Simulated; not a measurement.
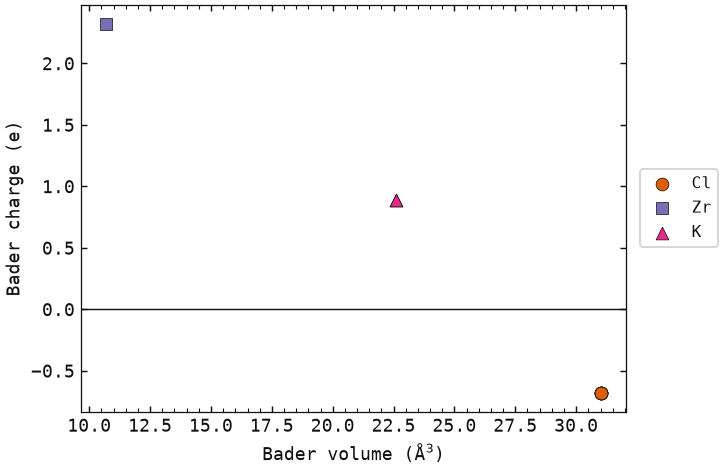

Describe the figure.

Bader charges of the atoms (positive: electrons lost), against the volumes of their basins. System: K2ZrCl6, space group Fm-3m (No. 225), 9 atoms in the cell. Method: DFT with PBE, PAW plane waves, no spin polarisation, 5×5×5 k mesh, 420 eV cutoff.

The Bader charges are Zr +2.32 e, K +0.89 e and Cl −0.68 e. Summed over the cell, Zr gives up most (2.3 e) and Cl takes most (4.1 e). Cl has the largest basins, 31.0 Å³ on average, and Zr the smallest, 10.7 Å³.

The structure was built from a prototype or by substitution, so it need not be a known phase. The atoms aren't at rest in this cell (largest force 1.5 eV/Å), so the relaxed material can differ. The cell is at 6 GPa in this functional.

Run time: the run behind this (9 atoms in its input) took 38 s (wall time) on one thread (processor not recorded). The program was a development build.
